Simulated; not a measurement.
Input of the run:

```
crystal:
  lattice:
    - [3.11695643, 5.01216939, 0.00060742]
    - [3.16468397, -5.04311453, -0.11842243]
    - [0.08090126, -0.05299629, -4.25344103]
  atoms:
    - { symbol: Pt, position: [0.831721, 0.183952, 0.772351] }
    - { symbol: Pt, position: [0.150635, 0.805176, 0.292619] }
    - { symbol: "Y", position: [0.333676, 0.610583, 0.766998] }
    - { symbol: "Y", position: [0.6258, 0.358262, 0.227412] }
    - { symbol: Pt, position: [0.295053, 0.134419, 0.769117] }
    - { symbol: Pt, position: [0.68022, 0.8753, 0.226533] }
    - { symbol: Pt, position: [0.129183, 0.313945, 0.247854] }
    - { symbol: Pt, position: [0.878472, 0.693017, 0.745069] }
kpoints:
  mp_grid: { grid: [4, 4, 4], shift: [0.5, 0.5, 0.0] }
magnetization:
  spin_polarized: false
scf:
  occupations: { method: fermi_dirac }
  lower_state_search: "off"
  max_iter: 200
hamiltonian:
  pseudopotentials: { kind: paw }
  xc: r2scan
basis:
  ecutwfc: 500
  fft_grid_basis: typed
output:
  forces: true
  stress: true
  eigenvalues: true
  bader: true
  populations: true
  elf: true
  write_potential: true
  volumetric_format: npy
  dos:
    e_range: [-12, 8]
    de: 0.05
    projected: { site_lists: { Pt: [Pt], "Y": ["Y"] } }
checkpoint:
  read: saved_state
```

What Bader charges does it give?

The Bader charges are Y +1.75 e and Pt from −0.65 to −0.49 e. Electrons move from Y to Pt, 3.5 e a cell.

The structure was built from a prototype or by substitution, so it need not be a known phase. The atoms aren't at rest in this cell (largest force 4.4 eV/Å), so the relaxed material can differ. The cell is at 18 GPa in this functional. Spin-orbit coupling is left out, which matters for Pt.

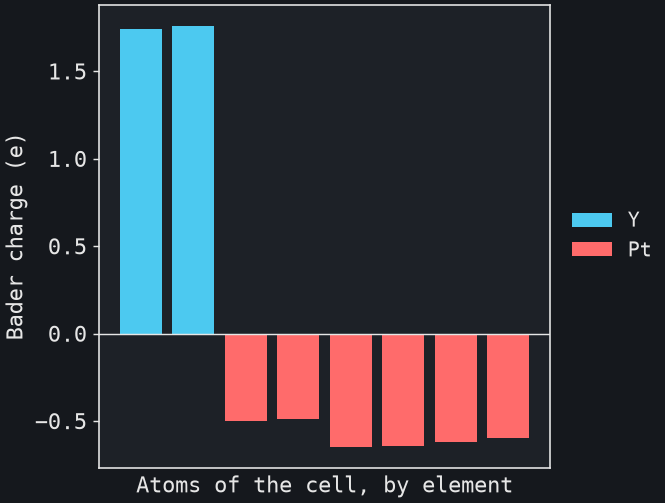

Bader charges of the atoms (positive: electrons lost).

Figure made from data computed with an electronic-structure code.

The run behind this (8 atoms in its input) took 1.9 min of wall time on one thread (processor not recorded). The program was a development build.
